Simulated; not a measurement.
Start from this file.

Space group Pnma (No. 62). a = 5.187 Å, b = 3.093 Å, c = 5.793 Å, α = 90.00°, β = 90.00°, γ = 90.00°
```tsv
atom	site	symmetry	x	y	z
Fe	4c	.m.	0.0012	0.7500	0.2019
P	4c	.m.	0.8081	0.7500	0.5683
```

> Give a crystallographic description of this input.

The solid is FeP. The symmetry is that of Pnma (No. 62), on a primitive orthorhombic lattice. Content of the cell: 4 Fe, 4 P (Z = 4). Each Fe has six P at 2.23 to 2.36 Å. The P atoms are each bonded to six Fe at 2.23 to 2.36 Å. Not all metal-metal contacts are counted. The bonds build a three-dimensional framework.

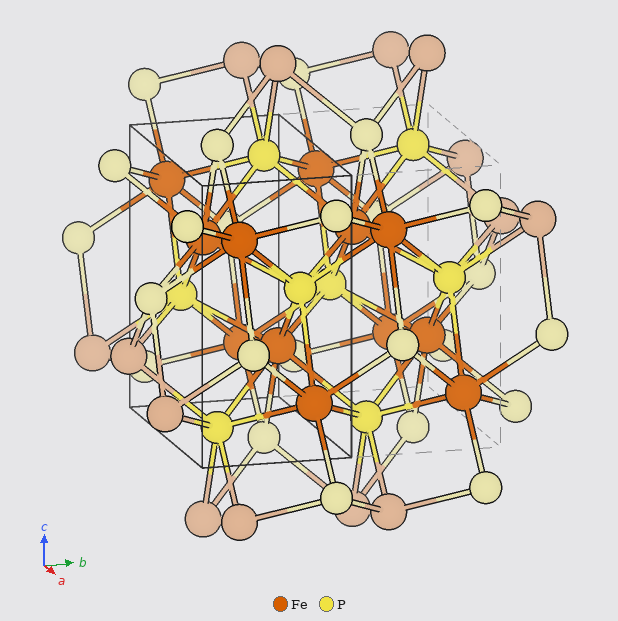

View slightly off an axis, drawn as a ball-and-stick model. The solid frame is a single conventional unit cell within a 1×2×1 block. Every bond is drawn to its end, so some atoms lie outside the box, in fainter colours. Colours: iron orange, phosphorus yellow.

The structure comes from a structure as deposited in the Crystallography Open Database. Earlier steps of the study may have refined or changed the cell and positions. It was the input of a calculation with the program.

At this level of theory the cell isn't at rest (stretched, at -4 GPa), so its distances can differ from those at equilibrium, the more so the softer the solid.

Cost: the run behind this (8 atoms in its input) took 2.1 min (wall time) on 4 threads of AMD EPYC 7R43 (Zen 3), with a peak memory of 1.9 GiB. Launch command: `dft run input.yaml --threads 4 --pin off --max-ram 10240MiB --backend cpu --events-out ev --progress --plain --runs-dir out`. The host was shared with other jobs. The program was a development build.
